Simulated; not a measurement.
System: Ga2O3.

The calculation's input:

```
crystal:
  lattice:
    - [3.046699724, 0.0028060134, 0.0086157208]
    - [-0.0095331182, 5.3006624915, -0.012752565]
    - [-0.0553212482, -0.123785419, 7.5695525433]
  atoms:
    - { symbol: Ga, position: [0.2898747714, 0.9120178498, 0.1899757733] }
    - { symbol: Ga, position: [0.7120092214, 0.4120184341, 0.1903932429] }
    - { symbol: Ga, position: [0.7101252286, 0.0879821502, 0.8100242267] }
    - { symbol: Ga, position: [0.2879907786, 0.5879815659, 0.8096067571] }
    - { symbol: O, position: [0.3510076933, 0.2498761964, 0.9998724937] }
    - { symbol: O, position: [0.6489923067, 0.7501238036, 0.0001275063] }
    - { symbol: O, position: [0.2066080011, 0.9196264715, 0.7155838145] }
    - { symbol: O, position: [0.7888668357, 0.419584826, 0.7155182547] }
    - { symbol: O, position: [0.7933919989, 0.0803735285, 0.2844161855] }
    - { symbol: O, position: [0.2111331643, 0.580415174, 0.2844817453] }
basis:
  ecutwfc: 420
kpoints:
  mp_grid: { grid: [10, 6, 4] }
  band_path:
    path:
      - [[0.0, 0.0, 0.0], [0.0, -0.5, 0.0]]
      - [[-0.5, 0.0, 0.0], [0.0, 0.0, 0.0], [0.0, 0.0, -0.5]]
      - [[0.5, 0.5, -0.5], [0.0, 0.0, 0.0], [0.5, 0.0, -0.5]]
      - [[0.0, 0.5, -0.5], [0.0, 0.0, 0.0], [0.5, -0.5, 0.0]]
    npoints: 14
hamiltonian:
  xc: pbe
scf:
  occupations: { method: gaussian, width: 0.02 }
  n_extra_bands: 25
output:
  forces: true
  stress: true
  eigenvalues: true
  populations: true
  dos: { projected: true, de: 0.02, nscf_kmesh: { grid: [15, 9, 6] } }
  bader: true
  write_density: true
  write_potential: true
  elf: true
  volumetric_format: npy
```

Command:

```sh
dft run input.yaml --threads 1 --pin off --max-ram 2560MiB --backend cpu --events-out ev --progress --plain --runs-dir out
```

Below, planes, directions and counts refer to the conventional cell (a = 3.05 Å, b = 5.30 Å, c = 7.57 Å, α = 91.07°, β = 90.26°, γ = 90.05°).

Space group P-1; a structure generated by program, which may or may not match a known phase.

All numbers below come from DFT PBE, scalar-relativistic, plane waves, PAW.

**Predict the valence pseudo-density and electron localisation function between the atoms.**

Ga–O (1.89 Å): ρ is about 0.76 e/Å³ halfway; the ELF peaks at about 0.80 in the valence shell of O, 0.6 Å from its nucleus, and is about 0.40 at the midpoint.
Ga–O (1.99 Å): ρ is about 0.61 e/Å³ halfway; the ELF peaks at about 0.85 in the valence shell of O, 0.6 Å from its nucleus, and is about 0.35 at the midpoint.
Bader's partition of the density gives Ga +1.85 and O −1.29 to −1.21 e.

**Does the calculation make it a metal, or give it a gap?**

It is gapped, with a Kohn–Sham gap of 2.5 eV at the computed k-points, an upper bound to the gap of this method.

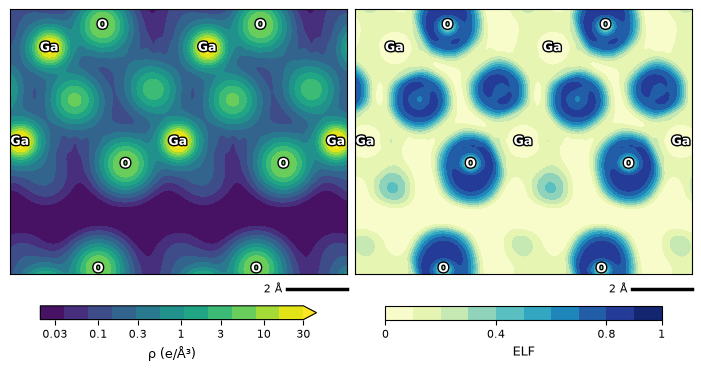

Computed valence pseudo-density and electron localisation function on the (101) plane of the conventional cell, in this order. Atoms just off the plane (O, 0.4 Å away) can leave unmarked features too.

The density is the valence pseudo-density of a PAW calculation; it isn't the true density close to the nuclei.

Cost: the PBE single point behind this (10 atoms in its input) took 4.9 min of wall time on one thread of AMD EPYC 7B13 (Zen 3), with a peak memory of 1.9 GiB. The host was shared, and the program was a development build.
